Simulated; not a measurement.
System: YbBi, space group Fm-3m (No. 225) (cell built by us, not taken from a database).

Structure:
```
CELL_PARAMETERS angstrom
0.00000 3.19943 3.19943
3.19943 0.00000 3.19943
3.19943 3.19943 0.00000
ATOMIC_POSITIONS crystal
Yb 0.00000 0.00000 0.00000
Bi 0.50000 0.50000 0.50000
```

How it was computed, with an electronic-structure code: periodic Kohn-Sham DFT of a crystal at fixed atoms, scaled to the stated factor times the given cell; pressure positive in compression. Level: PBE, no spin-orbit coupling.

- method: frozen-core PAW
- relativity: scalar
- k mesh: 10×10×10
- occupations: Fermi–Dirac
- smearing width: 0.08 eV
- wave cutoff: 420 eV
- PAW set: soft_2

V(given) is 32.75 Å³/atom.

Describe the result: the pressure against V/V(given). The V/V(given) takes the values 0.950, 0.975, 1.000, 1.025, 1.050.

The pressure falls from 2.157 GPa at V/V(given) 0.950 to −1.652 GPa at 1.050, and changes sign near 1.000. The volume at zero pressure from a fit of the pressures is 32.8 Å³/atom. The bulk modulus from that fit is 37.8 GPa.

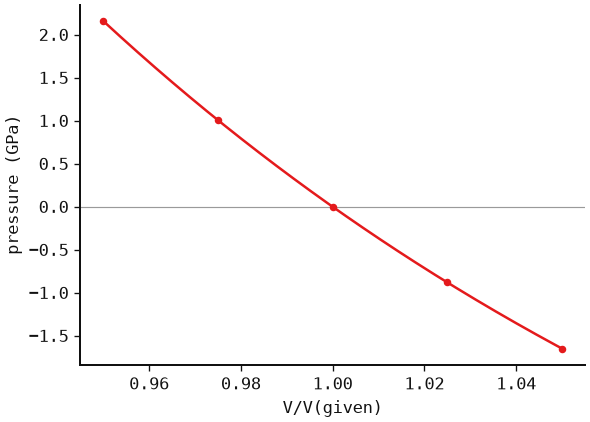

Keep in mind: no spin-orbit coupling on heavy atoms; open f shell, the state may not be the lowest.

Time and hardware: 5 timed runs behind this (inputs of 2 atoms) took 6.9 to 17 s of wall time each (median 7.8 s), on one thread (processor not recorded). Launch command: `dft run input.yaml --threads 1 --pin off --max-ram 2048MiB --backend cpu --events-out ev --progress --plain --runs-dir out`. The program was a development build.
